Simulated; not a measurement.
# CdSe: what the fields show

Input

```
crystal:
  lattice:
    - [0.0, 2.9757475364, 3.1937139091]
    - [2.9757475364, 0.0, 3.1937139091]
    - [2.9757475364, 2.9757475364, 0.0]
  atoms:
    - { symbol: Cd, position: [0.0, 0.0, 0.0] }
    - { symbol: Se, position: [0.25, 0.25, 0.25] }
kpoints:
  mp_grid: { grid: [8, 8, 8] }
  band_path:
    path:
      - [0.0, 0.0, 0.0]
      - [-0.5, -0.5, 0.0]
      - [-0.375, -0.375, 0.25]
      - [-0.375, 0.0, 0.375]
      - [0.0, 0.0, 0.5]
      - [-0.5, -0.25, 0.25]
    npoints: 1
hamiltonian:
  xc: pbe
scf:
  occupations: { method: fermi_dirac, width: 0.02 }
  n_extra_bands: 4
output:
  forces: true
  stress: true
  eigenvalues: true
  write_density: true
  write_potential: true
  elf: true
  volumetric_format: npy
```

Run with:

```sh
dft run input.yaml --threads 2 --pin off --max-ram 29491MiB --backend cpu --events-out ev --progress --plain --runs-dir out
```

Below, planes, directions and counts refer to the conventional cell (a = 4.21 Å, b = 4.21 Å, c = 6.39 Å, α = 90.00°, β = 90.00°, γ = 90.00°).

Space group I-4m2; started from the zincblende prototype, which need not be the ambient phase; changed on purpose from its base cell (epitaxial xy strain -3.0%); computed pressure about 2 GPa in this cell.

Computed with DFT, PBE, plane waves, PAW.

In a PAW calculation such maps are meaningful between the atoms, not at the nuclei.

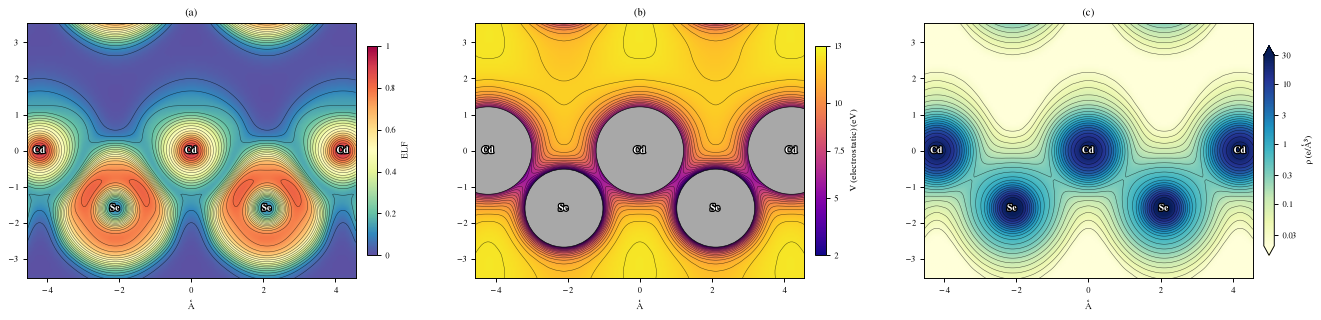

Figure 1. (a) electron localisation function; (b) electrostatic potential energy of an electron; (c) valence electron density on the (100) plane of the conventional cell. Grey discs cover the atomic cores in the potential map.

Question: What do the fields say about this system?

Answer: The plane passes through Cd and Se nuclei.
Cd–Se (2.64 Å): the density is about 0.38 e/Å³ at the midpoint; the ELF is about 0.40 at the midpoint.
Between the atoms the lowest density in this plane is 0.009 e/Å³.
The features right at Cd lie inside the PAW spheres, where the map follows smoothed inner orbitals and isn't to be read closely.
Outside the cores the potential energy rises away from the atoms and is highest about 2.6 Å from the nearest atoms; its zero is arbitrary.

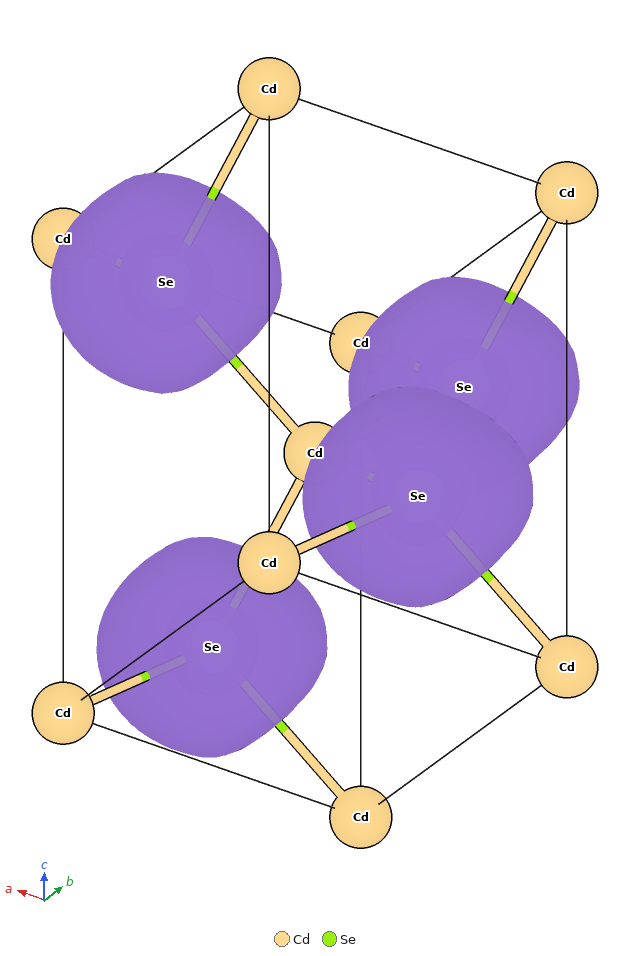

Figure 2. Isosurface of the ELF at 0.65 (purple), seen at an oblique angle. Core shells and regions of very low density are left out. Sticks mark near contacts.

Question: Describe the localisation domains.

Answer: At this value the surface marks out two regions wrapped around Se (the valence shell of each), counted in one cell of 4 atoms. Regions shared between cells count once.

Question: Does the calculation make it a metal, or give it a gap?

Answer: It is gapped, with a Kohn–Sham gap of 0.50 eV at the computed k-points (the band edges may lie off the mesh, which would make the gap smaller).

The PBE single point behind this (2 atoms in its input) took 2.6 s of wall time on 2 threads of AMD EPYC 7R13 (Zen 3), with a peak memory of 0.52 GiB. The host was shared, so the time is rough. The program was a development build.
